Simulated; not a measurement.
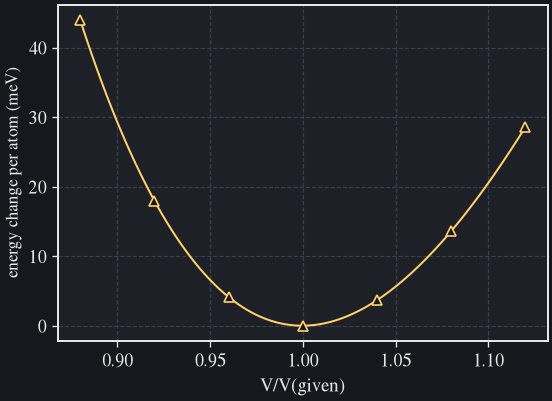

The figure shows the energy change per atom against V/V(given).

Calculation: plane-wave DFT, scalar-relativistic PAW made under PBE with cores redone for the functional, no dispersion; the given relaxed cell is scaled uniformly, energy at zero smearing counts from the unscaled cell, pressure at the given Fermi-Dirac smearing is positive in compression. Level: PBE, no spin polarisation.

For which of these solids was it computed?
A. Cl, Cmce (No. 64), 35.3 Å³/atom
B. V, P6_3/mmc (No. 194), 13.9 Å³/atom
C. Hg, Fd-3m (No. 227), 53.4 Å³/atom

A, Cl: energy change per atom from 0.00 meV to 43.95 meV, V0 35.28 Å³/atom, B0 22 GPa. The others give: Hg, energy change per atom from −1.02 meV to 6.34 meV; V, energy change per atom from 0 meV to 129 meV, V0 13.84 Å³/atom, B0 175 GPa.

For Cl, limits of the calculation: bonds stretch with the cell, so the curve is stiffer than the relaxed crystal; no dispersion: the cell expands far past the measured one.

Time and hardware: 21 timed runs behind this (PBE equation of state; inputs of 2 to 4 atoms) took 4 to 17 s of wall time each (median 9 s), on one thread of Intel Xeon Platinum 8259CL (Skylake/Cascade Lake). The hosts were shared with other jobs. The program was a development build.
